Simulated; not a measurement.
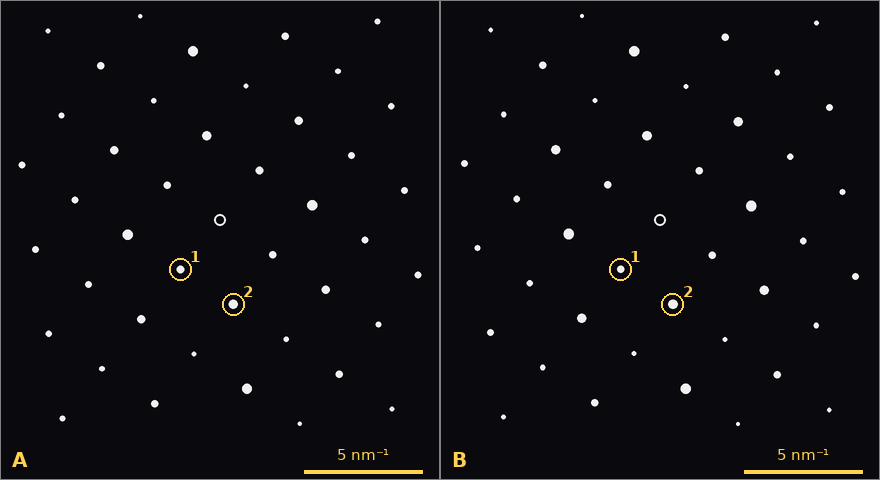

Kinematic electron diffraction patterns (300 kV, B = 0.5 Å², same scale) along [100] of the run's own cell, for the start and the end of one relaxation of KMgF3 with the program, DFT PBE, scalar-relativistic, plane waves, PAW. k mesh 8×8×8. The start is a generated model structure, and the relaxation ends in the nearest stationary point of its symmetry, not necessarily the ground state. Spot 1 is 0 -1 0 and spot 2 is 0 0 -1 in both.

Start structure:

```
CELL_PARAMETERS angstrom
-1.94745 1.94745 6.25339
1.94745 -1.94745 6.25339
1.94745 1.94745 -6.25339
ATOMIC_POSITIONS crystal
K 0.13665 0.13665 0.00000
Mg 0.48097 0.48097 0.00000
F 0.96302 0.46302 0.50000
F 0.46302 0.96302 0.50000
F 0.63694 0.63694 0.00000
```

Question: Which pattern belongs to the start structure, and which to the relaxed one?

Answer: A is the start: its cell gives d(1) = 3.719 Å, d(2) = 2.754 Å and an angle of 47.5°. B is the relaxed structure, with d(1) = 3.747 Å (+0.8 %), d(2) = 2.758 Å (+0.1 %) and 47.2°.

Question: Name reflections whose intensity changes strongly on relaxation.

Answer: 0 4 -2 goes from 17 to 8.9 % of the strongest spot.

Question: Summarise the relaxation behind the change.

Answer: The volume changed by +8.3 % to 20.55 Å³ an atom; with the mean shift removed, the atoms moved by up to 0.12 Å relative to the cell; the space group stayed I4mm (No. 107); the free energy fell by 1.2 meV an atom. Relaxed cell: a = 7.294 Å, b = 7.294 Å, c = 7.294 Å, α = 148.98°, β = 148.98°, γ = 44.44°.

The PBE cell relaxation behind this (5 atoms in its input) needed 5.1 min of wall time on one thread of Arm Neoverse V1, with a peak memory of 0.41 GiB. The command was `dft run input.yaml --threads 1 --pin off --max-ram 2560MiB --backend cpu --events-out ev --progress --plain --runs-dir out`. The host was shared, and the program was a development build.
